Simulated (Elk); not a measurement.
# Ti: density-of-states calculation

System: Ti (P6₃/mmc, 2 atoms in the cell).
Method: DFT, PBE, all-electron APW+lo, core hole, Dirac cores, scalar-relativistic bands, no spin polarisation (Elk 11.2.3 (patched build)).

The structure was built on a prototype by a generator; it need not be a known phase. It belongs to a series of runs on one base structure; here: hole of 0.5 electron in 2p3/2 of atom 1 (Ti).

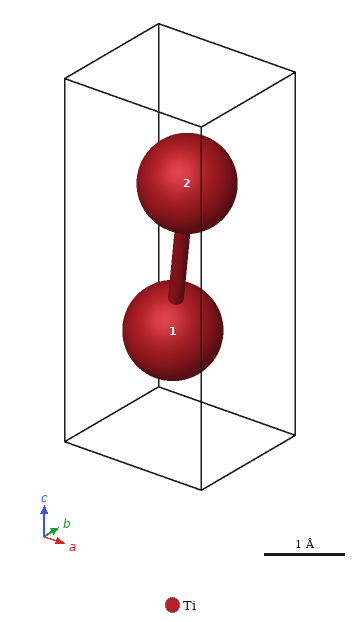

*The structure (ball-and-stick view of the cell of the calculation, seen slightly off an axis; atoms are numbered from 1 in the order of the input).*

Near neighbours in the crystal (not all of them lie inside the picture): Ti has 12 Ti at 2.90 to 2.92 Å.

The input (elk.in)
```
tasks
  0
  10

xctype
  20

rgkmax
  7.0

gmaxvr
  12.0

lmaxapw
  8

lmaxo
  6

lmaxi
  3

nrmtscf
  1.5

nempty
  10

epspot
  1e-06

epsengy
  1e-05

maxscl
  120

lradstp
  4

swidth
  0.003

sppath
  './'

avec
  5.51084806988 0.00000000000 0.00000000000
  -2.75542403495 4.77253442492 0.00000000000
  0.00000000000 0.00000000000 8.92757387322

atoms
  2
  'Ti_h1.in'
  1
  0.333333333000 0.666666667000 0.250000000000   0.000 0.000 0.000
  'Ti.in'
  1
  0.666666667000 0.333333333000 0.750000000000   0.000 0.000 0.000

ngridk
  10 10 6

wplot
  150 100 1
  -0.45 0.75
```

Run as:
```bash
OMP_NUM_THREADS=1 elk
```

Standard output
```
┌─────────────────────────────────┐
│ Elk code version 11.2.3 started │
└─────────────────────────────────┘

Info(readinput): the functional depends on the density's gradient
 twice the muffin-tin radial points are taken where nrmtscf is not given

┌──────────────────┐
│ Current task : 0 │
└──────────────────┘

Info(findsymcrys): atomic basis shift (lattice) :
  0.6666666670      0.3333333330      0.7500000000
See GEOMETRY.OUT for new atomic positions

┌───────────────────┐
│ Current task : 10 │
└───────────────────┘

Info(writedos):
 Total density of states written to TDOS.OUT

 Partial density of states written to PDOS_Sss_Aaaaa.OUT
 for all species and atoms

 Spin-quantisation axis :    0.000000000       0.000000000       1.000000000

 Eigenvalues of a random matrix symmetrised with the site
 symmetries in the Yₗₘ basis written to ELMIREP.OUT for all
 species and atoms. Degenerate eigenvalues correspond to
 irreducible representations of each site symmetry group

 Interstitial density of states written to IDOS.OUT

 Fermi energy is at zero in plots

 DOS units are states/Hartree/unit cell

┌──────────────────┐
│ Elk code stopped │
└──────────────────┘
```

INFO.OUT (set-up, first and last loops)
```
┌─────────────────────────┐
│ Elk code version 11.2.3 │
└─────────────────────────┘

All units are atomic (Hartree, Bohr, etc.)

┌─────────────────────────────────────────────────┐
│ Ground-state run starting from atomic densities │
└─────────────────────────────────────────────────┘

Lattice vectors :
   5.510848070       0.000000000       0.000000000
  -2.755424035       4.772534425       0.000000000
   0.000000000       0.000000000       8.927573873

Reciprocal lattice vectors :
   1.140148527      0.6582650587      -0.000000000
   0.000000000       1.316530117       0.000000000
   0.000000000      -0.000000000      0.7037953868

Unit cell volume      :    234.8015504
Brillouin zone volume :    1.056424938

Muffin-tin inner radius fraction :   0.1000000000E-01

Nuclei treated as point charges

Species : 1 (Ti_h1)
 parameters loaded from : Ti_h1.in
 name : titanium
 nuclear charge    :   -22.00000000
 electronic charge :    22.00000000
 atomic mass :    87256.20317
 muffin-tin radius :    2.600000000
 number of radial points in muffin-tin :    749
 inner part over the whole radius :   0.9767884305E-02
 number on inner part of muffin-tin    :    533
 approximate nuclear radius :   0.6805665174E-04
 number of mesh points to nuclear radius :    257
 atomic positions (lattice), magnetic fields (Cartesian) :
  1 :   0.00000000  0.00000000  0.00000000    0.00000000  0.00000000  0.00000000

Species : 2 (Ti)
 parameters loaded from : Ti.in
 name : titanium
 nuclear charge    :   -22.00000000
 electronic charge :    22.00000000
 atomic mass :    87256.20317
 muffin-tin radius :    2.600000000
 number of radial points in muffin-tin :    749
 inner part over the whole radius :   0.9767884305E-02
 number on inner part of muffin-tin    :    533
 approximate nuclear radius :   0.6805665174E-04
 number of mesh points to nuclear radius :    257
 atomic positions (lattice), magnetic fields (Cartesian) :
  1 :   0.33333333  0.66666667  0.50000000    0.00000000  0.00000000  0.00000000

Total number of atoms per unit cell :    2
Total muffin-tin volume :    147.2443533
 ratio of muffin-tin to unit cell volume :   0.6271012820

Spin treatment :
 spin-unpolarised

Number of Bravais lattice symmetries :   24
Number of crystal symmetries         :   12
Crystal has no inversion symmetry
Complex Hermitian eigensolver will be used

k-point grid :     10    10     6
k-point offset :    0.000000000       0.000000000       0.000000000
k-point set is reduced with full crystal symmetry group
Total number of k-points :       88

Muffin-tin radius times maximum |G+k| :    7.000000000
 using average radius
Maximum |G+k| for APW functions       :    2.692307692
Maximum (1/2)|G+k|²                   :    3.624260355
Maximum |G| for potential and density :    12.00000000
Constant for pseudocharge density :    8
 order of it for each species :   15  15
 order of it for pair densities of each species (exact exchange by exxq0 0: 15) :   10  10
Radial integration step length :    4

G-vector grid sizes :     24    24    35
Number of G-vectors :     6791

Maximum angular momentum used for
 APW functions            :    8
 outer part of muffin-tin :    6
 inner part of muffin-tin :    3

Total nuclear charge    :   -44.00000000
Total core charge       :    19.50000000
Total valence charge    :    24.50000000
Total excess charge     :    0.000000000
Total electronic charge :    44.00000000

Effective Wigner radius, rₛ :    1.084059762

Number of empty states         :     20
Total number of valence states :     33
Total number of core states    :     20

Third-order local-orbitals added for an l without core states : T
Total number of local-orbitals :     36

Exchange-correlation functional :     20     0     0
 Perdew-Burke-Ernzerhof, Phys. Rev. Lett. 77, 3865 (1996)
 gradient requirement :    1
 generalised gradient approximation (GGA)

Smearing type :    3
 Fermi-Dirac
Smearing width :   0.3000000000E-02
Effective electronic temperature (K) :    947.3250744

Mixing type :    3
 Broyden mixing, J. Phys. A: Math. Gen. 17, L317 (1984)

Kohn-Sham potential initialised from atomic data

┌──────────────────────────────┐
│ Self-consistent loop started │
└──────────────────────────────┘

┌─────────────────┐
│ Loop number : 1 │
└─────────────────┘

Energies :
 Fermi                       :     0.18730193366927
 sum of occupied eigenvalues :     -999.43431774303
 electron kinetic            :      1712.8857751443
 core electron kinetic       :      1572.6547035388
 Coulomb                     :     -3329.1918488580
 Coulomb potential           :     -2606.3258671924
 nuclear-nuclear             :     -285.47758425991
 electron-nuclear            :     -3491.5816558743
 Hartree                     :      447.86739127629
 Madelung                    :     -2026.0289152618
 xc potential                :     -105.99422569499
 exchange                    :     -81.442396571642
 correlation                 :     -1.9175910936037
 electron entropic           :    -0.23417722147655E-02
 total energy                :     -1699.6684031511

Charges :
 core                        :    19.50000000
 valence                     :    24.50000000
 interstitial                :    2.554871649
 muffin-tins (core leakage)
  species : 1 (Ti_h1)
   atom 1                    :    20.98919027     ( -0.7345848161E-06)
  species : 2 (Ti)
   atom 1                    :    20.45593808     ( -0.7732192930E-06)
 total in muffin-tins        :    41.44512835
 total calculated charge     :    43.99929048
 total charge                :    44.00000000
 error                       :   0.7095205482E-03

┌─────────────────┐
│ Loop number : 2 │
└─────────────────┘

Energies :
 Fermi                       :     0.18785007911156
 sum of occupied eigenvalues :     -999.44952599523
 electron kinetic            :      1712.9188777692
 core electron kinetic       :      1572.6420406401
 Coulomb                     :     -3329.2377450954
 Coulomb potential           :     -2606.3248369525
 nuclear-nuclear             :     -285.47758425991
 electron-nuclear            :     -3491.6754306787
 Hartree                     :      447.91526984326
 Madelung                    :     -2026.0753266191
 xc potential                :     -106.04356681189
 exchange                    :     -81.445655068882
 correlation                 :     -1.9175691122368
 electron entropic           :    -0.23629758615039E-02
 total energy                :     -1699.6844544832

Charges :
 core                        :    19.50000000
 valence                     :    24.50000000
 interstitial                :    2.552615323
 muffin-tins (core leakage)
  species : 1 (Ti_h1)
   atom 1                    :    20.96313030     ( -0.7345852495E-06)
  species : 2 (Ti)
   atom 1                    :    20.48425438     ( -0.7732196199E-06)
 total in muffin-tins        :    41.44738468
 total calculated charge     :    43.99928694
 total charge                :    44.00000000
 error                       :   0.7130551834E-03

RMS change in Kohn-Sham potential (target) :   0.2926667493     (  0.1000000000E-05)
Absolute change in total energy (target)   :   0.1605133205E-01 (  0.1000000000E-04)

[... loops left out ...]

┌──────────────────┐
│ Loop number : 17 │
└──────────────────┘

Energies :
 Fermi                       :     0.25683610031117
 sum of occupied eigenvalues :     -997.33522441539
 electron kinetic            :      1715.6219397872
 core electron kinetic       :      1572.3511812495
 Coulomb                     :     -3331.4434410535
 Coulomb potential           :     -2604.6186195519
 nuclear-nuclear             :     -285.47758425991
 electron-nuclear            :     -3497.9021081787
 Hartree                     :      451.93625138508
 Madelung                    :     -2029.1341312776
 xc potential                :     -108.33854465074
 exchange                    :     -81.715200612814
 correlation                 :     -1.9160632764628
 electron entropic           :    -0.28014600290463E-02
 total energy                :     -1699.4555666156

Charges :
 core                        :    19.50000000
 valence                     :    24.50000000
 interstitial                :    2.347408713
 muffin-tins (core leakage)
  species : 1 (Ti_h1)
   atom 1                    :    20.88074754     ( -0.7345859760E-06)
  species : 2 (Ti)
   atom 1                    :    20.77184375     ( -0.7732210872E-06)
 total in muffin-tins        :    41.65259129
 total calculated charge     :    43.99924236
 total charge                :    44.00000000
 error                       :   0.7576415478E-03

RMS change in Kohn-Sham potential (target) :   0.1956447509E-06 (  0.1000000000E-05)
Absolute change in total energy (target)   :   0.4944153488E-05 (  0.1000000000E-04)

Convergence targets achieved

┌──────────────────┐
│ Loop number : 18 │
└──────────────────┘

Energies :
 Fermi                       :     0.25683605166395
 sum of occupied eigenvalues :     -997.33522647941
 electron kinetic            :      1715.6219384309
 core electron kinetic       :      1572.3511802259
 Coulomb                     :     -3331.4434409213
 Coulomb potential           :     -2604.6186192369
 nuclear-nuclear             :     -285.47758425991
 electron-nuclear            :     -3497.9021084335
 Hartree                     :      451.93625177214
 Madelung                    :     -2029.1341313028
 xc potential                :     -108.33854567333
 exchange                    :     -81.715200630283
 correlation                 :     -1.9160632730419
 electron entropic           :    -0.28014599596805E-02
 total energy                :     -1699.4555678537

Charges :
 core                        :    19.50000000
 valence                     :    24.50000000
 interstitial                :    2.347408662
 muffin-tins (core leakage)
  species : 1 (Ti_h1)
   atom 1                    :    20.88074785     ( -0.7345853739E-06)
  species : 2 (Ti)
   atom 1                    :    20.77184349     ( -0.7732211351E-06)
 total in muffin-tins        :    41.65259134
 total calculated charge     :    43.99924236
 total charge                :    44.00000000
 error                       :   0.7576379364E-03

┌──────────────────────────────┐
│ Self-consistent loop stopped │
└──────────────────────────────┘

Wrote STATE.OUT
```

File LINENGY.OUT
```
Species : 1 (Ti_h1), atom : 1
 APW functions :
  l = 0, energy derivative = 0 :   0.1500000000
  l = 1, energy derivative = 0 :   0.1500000000
  l = 2, energy derivative = 0 :   0.1500000000
  l = 3, energy derivative = 0 :   0.1500000000
  l = 4, energy derivative = 0 :   0.1500000000
  l = 5, energy derivative = 0 :   0.1500000000
  l = 6, energy derivative = 0 :   0.1500000000
  l = 7, energy derivative = 0 :   0.1500000000
  l = 8, energy derivative = 0 :   0.1500000000
 local-orbital functions :
  l.o. = 1, l = 0, energy derivative = 0 :   0.1500000000
  l.o. = 1, l = 0, energy derivative = 1 :   0.1500000000
  l.o. = 2, l = 1, energy derivative = 0 :   0.1500000000
  l.o. = 2, l = 1, energy derivative = 1 :   0.1500000000
  l.o. = 3, l = 2, energy derivative = 0 :   0.1500000000
  l.o. = 3, l = 2, energy derivative = 1 :   0.1500000000
  l.o. = 4, l = 0, energy derivative = 0 :   0.1500000000
  l.o. = 4, l = 0, energy derivative = 0 :   -1.885119730
  l.o. = 5, l = 1, energy derivative = 0 :   0.1500000000
  l.o. = 5, l = 1, energy derivative = 0 :   -1.005763314
  l.o. = 6, l = 2, energy derivative = 0 :   0.1500000000
  l.o. = 6, l = 2, energy derivative = 1 :   0.1500000000
  l.o. = 6, l = 2, energy derivative = 2 :   0.1500000000

Species : 2 (Ti), atom : 1
 APW functions :
  l = 0, energy derivative = 0 :   0.1500000000
  l = 1, energy derivative = 0 :   0.1500000000
  l = 2, energy derivative = 0 :   0.1500000000
  l = 3, energy derivative = 0 :   0.1500000000
  l = 4, energy derivative = 0 :   0.1500000000
  l = 5, energy derivative = 0 :   0.1500000000
  l = 6, energy derivative = 0 :   0.1500000000
  l = 7, energy derivative = 0 :   0.1500000000
  l = 8, energy derivative = 0 :   0.1500000000
 local-orbital functions :
  l.o. = 1, l = 0, energy derivative = 0 :   0.1500000000
  l.o. = 1, l = 0, energy derivative = 1 :   0.1500000000
  l.o. = 2, l = 1, energy derivative = 0 :   0.1500000000
  l.o. = 2, l = 1, energy derivative = 1 :   0.1500000000
  l.o. = 3, l = 2, energy derivative = 0 :   0.1500000000
  l.o. = 3, l = 2, energy derivative = 1 :   0.1500000000
  l.o. = 4, l = 0, energy derivative = 0 :   0.1500000000
  l.o. = 4, l = 0, energy derivative = 0 :   -1.829754658
  l.o. = 5, l = 1, energy derivative = 0 :   0.1500000000
  l.o. = 5, l = 1, energy derivative = 0 :  -0.9562118691
  l.o. = 6, l = 2, energy derivative = 0 :   0.1500000000
  l.o. = 6, l = 2, energy derivative = 1 :   0.1500000000
  l.o. = 6, l = 2, energy derivative = 2 :   0.1500000000
```

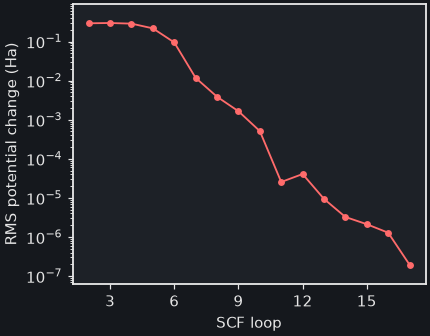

*Convergence of the self-consistent field: RMS potential change against the SCF loop.*

The residual falls almost steadily, with no more than small rises.

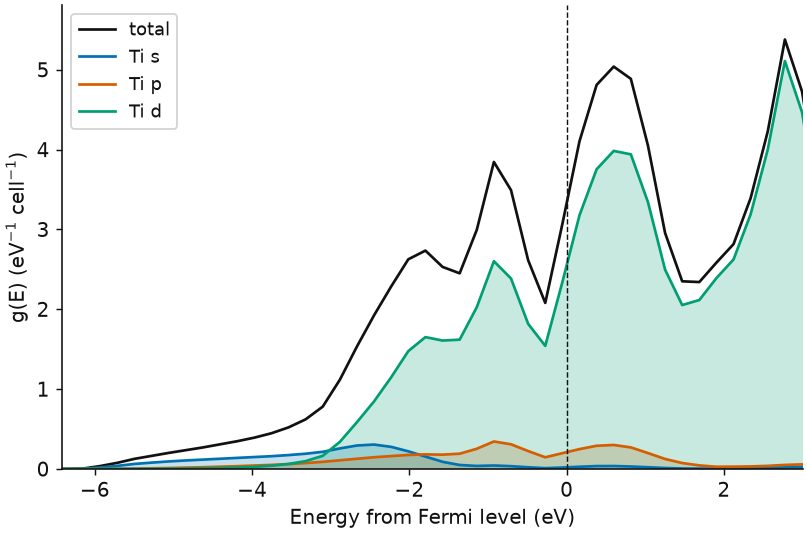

*Density of states (resolved by atom and angular momentum inside the muffin-tin spheres), with energies from the Fermi level.*

Summary

```csv
quantity,value
outcome,converged
space group (tolerance 0.01 Å),P6₃/mmc (194)
total energy,−1699.455568 hartree
Fermi energy,0.256836 hartree
hardware,"1 thread of Arm Neoverse V2, 24 GiB of memory available, shared host"
wall time,22 s
peak memory,0.05 GiB
```
